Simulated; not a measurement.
Consider CS₂.

Input file:

```
crystal:
  lattice:
    - [0.0, 2.5967, 2.5967]
    - [2.5967, 0.0, 2.5967]
    - [2.5967, 2.5967, 0.0]
  atoms:
    - { symbol: C, position: [0.0, 0.0, 0.0] }
    - { symbol: S, position: [0.25, 0.25, 0.25] }
    - { symbol: S, position: [0.75, 0.75, 0.75] }
basis:
  ecutwfc: 420
kpoints:
  mp_grid: { grid: [14, 14, 14] }
hamiltonian:
  xc: lda
scf:
  occupations: { method: fermi_dirac, width: 0.15 }
output:
  forces: true
  stress: true
  eigenvalues: true
  write_density: true
  write_potential: true
  elf: true
  volumetric_format: npy
```

Launched as:

```sh
dft run input.yaml --threads 1 --pin off --max-ram 1228MiB --backend cpu --events-out ev --progress --plain --runs-dir out
```

Below, planes, directions and counts refer to the conventional cell (a = 5.19 Å, b = 5.19 Å, c = 5.19 Å, α = 90.00°, β = 90.00°, γ = 90.00°).

Space group Fm-3m; a generated structure, not necessarily the stable one; changed on purpose from its base cell (volume × 0.872 of the coarse rest volume); computed pressure about 16 GPa in this cell.

All numbers below come from DFT LDA, scalar-relativistic, plane waves, PAW.

### Predict the valence pseudo-density and electron localisation function between the atoms.

C–S (2.25 Å): ρ is about 0.51 e/Å³ halfway; the ELF peaks at about 0.85 in the valence shell of S, 0.7 Å from its nucleus, and drops to about 0.45 between the two atoms.

### Does the calculation give a band gap?

It has no gap at the Fermi level at this level of theory.

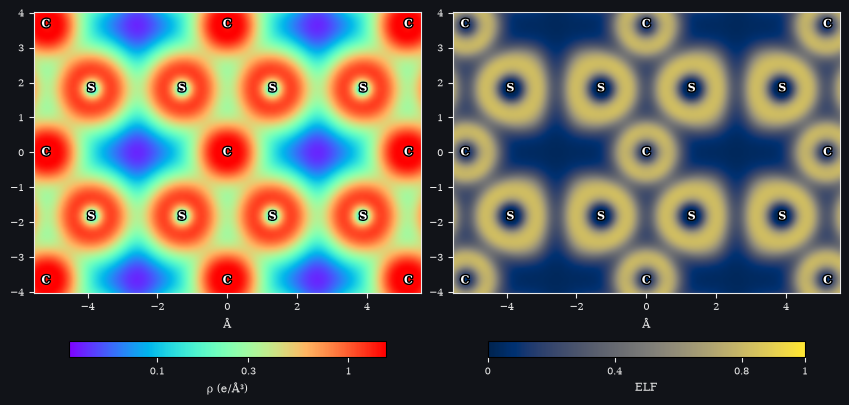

Computed valence pseudo-density and electron localisation function on the (011) plane of the conventional cell, in this order. 

The density is the valence pseudo-density of a PAW calculation; it isn't the true density close to the nuclei.

Run time: the LDA single point behind this (3 atoms in its input) took 3.3 s (wall time) on one thread (processor not recorded). The program was a development build.
